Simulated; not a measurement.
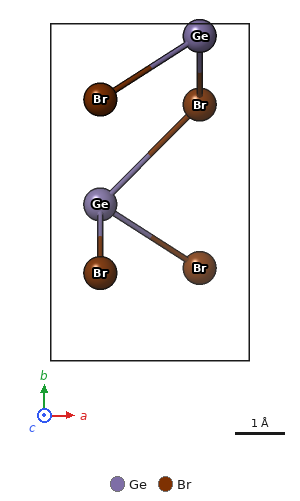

Lattice vibrations of a crystal of GeBr₂ (a generated structure), space group P2₁ (No. 4), at the zone centre. The picture is a ball-and-stick view of the cell of the calculation, seen along the c axis.

The calculation used DFT PBE, scalar-relativistic, plane waves, PAW. Settings: plane-wave cutoff 420 eV; k-point mesh 8 × 4 × 4; occupations fixed; no spin polarisation.

Frequencies are those without the non-analytic (LO–TO) term.

**List the optical modes.**

The calculation's cell holds 6 atoms, so there are 15 optical modes, in 15 levels. The optical modes span 8A + 7B. No level is unstable.

```json
{"level": "1", "symmetry": "A", "frequency (cm⁻¹)": "27", "activity": "infrared- and Raman-active"}
{"level": "2", "symmetry": "A", "frequency (cm⁻¹)": "30", "activity": "infrared- and Raman-active"}
{"level": "3", "symmetry": "B", "frequency (cm⁻¹)": "33", "activity": "infrared- and Raman-active"}
{"level": "4", "symmetry": "A", "frequency (cm⁻¹)": "49", "activity": "infrared- and Raman-active"}
{"level": "5", "symmetry": "A", "frequency (cm⁻¹)": "68", "activity": "infrared- and Raman-active"}
{"level": "6", "symmetry": "B", "frequency (cm⁻¹)": "71", "activity": "infrared- and Raman-active"}
{"level": "7", "symmetry": "B", "frequency (cm⁻¹)": "73", "activity": "infrared- and Raman-active"}
{"level": "8", "symmetry": "A", "frequency (cm⁻¹)": "74", "activity": "infrared- and Raman-active"}
{"level": "9", "symmetry": "A", "frequency (cm⁻¹)": "85", "activity": "infrared- and Raman-active"}
{"level": "10", "symmetry": "B", "frequency (cm⁻¹)": "89", "activity": "infrared- and Raman-active"}
{"level": "11", "symmetry": "B", "frequency (cm⁻¹)": "98", "activity": "infrared- and Raman-active"}
{"level": "12", "symmetry": "A", "frequency (cm⁻¹)": "139", "activity": "infrared- and Raman-active"}
{"level": "13", "symmetry": "B", "frequency (cm⁻¹)": "153", "activity": "infrared- and Raman-active"}
{"level": "14", "symmetry": "A", "frequency (cm⁻¹)": "184", "activity": "infrared- and Raman-active"}
{"level": "15", "symmetry": "B", "frequency (cm⁻¹)": "198", "activity": "infrared- and Raman-active"}
```

The displacement patterns, 6 of the levels:

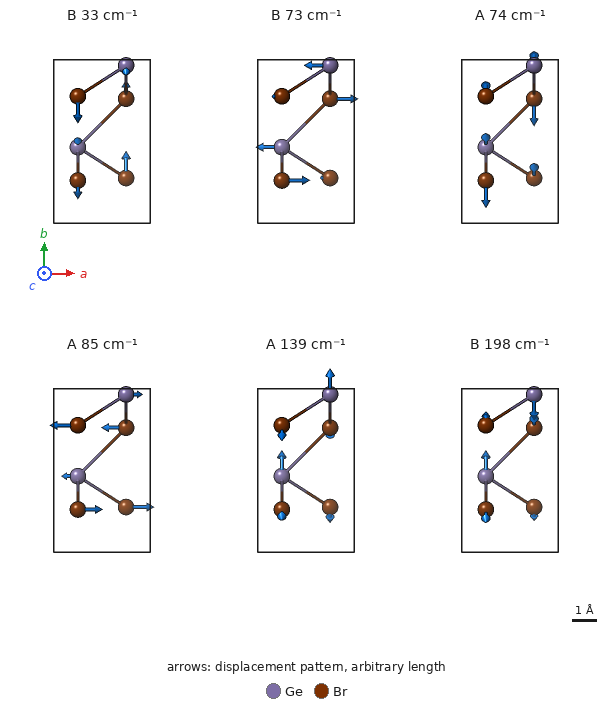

Cost: the PBE phonon run behind this took 12 min on one thread of Intel Xeon 6975P-C (Granite Rapids), with a peak memory of 2.2 GiB. The command was `dft run input.yaml --threads 1 --pin off --max-ram 2560MiB --backend cpu --events-out ev --progress --plain --runs-dir out`. The host was shared, so the time is rough. The program was a development build.
